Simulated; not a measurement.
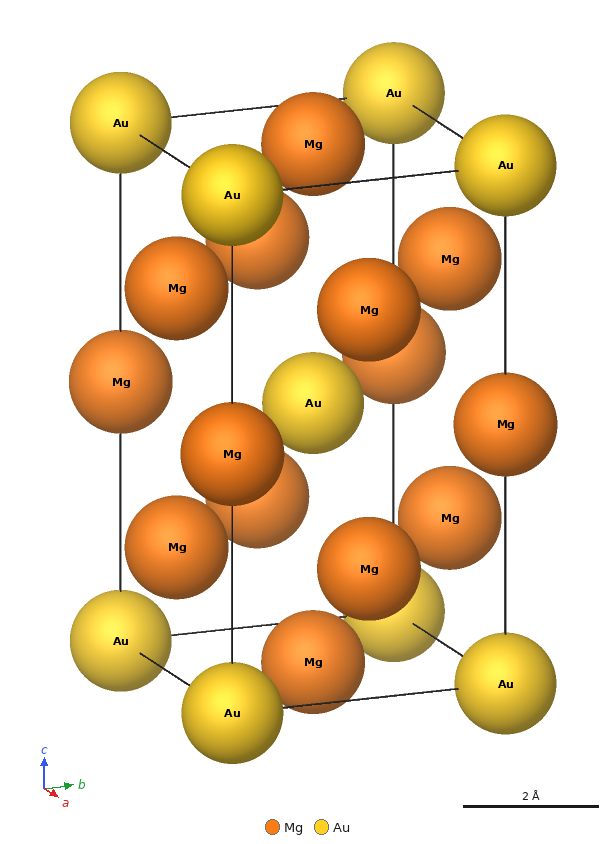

Spheres-only drawing of the structure, looking slightly off an axis. The edges of the conventional unit cell are marked.

Edges and angles: a = 4.391 Å, b = 4.391 Å, c = 7.995 Å, α = 90.00°, β = 90.00°, γ = 90.00°.

> Count the atoms and give the formula.

Mg3Au. The cell holds 6 Mg, 2 Au, counting shared atoms by their share.

> What are the crystal system and the lattice centring?

Body-centred tetragonal.

> Which of the 230 space groups is it?

I4/mmm (No. 139), with Mg on 2b, Mg on 4d and Au on 2a.

Origin of the cell: a textbook structure type filled with these elements (whether it is the usual form wasn't checked). It was relaxed with the program, DFT PBE, scalar-relativistic, plane waves, PAW.

Time and hardware: the PBE cell relaxation behind this (4 atoms in its input) took 3.4 min of wall time on one thread of Arm Neoverse V2, with a peak memory of 0.82 GiB. The host was shared with other jobs. The program was a development build.
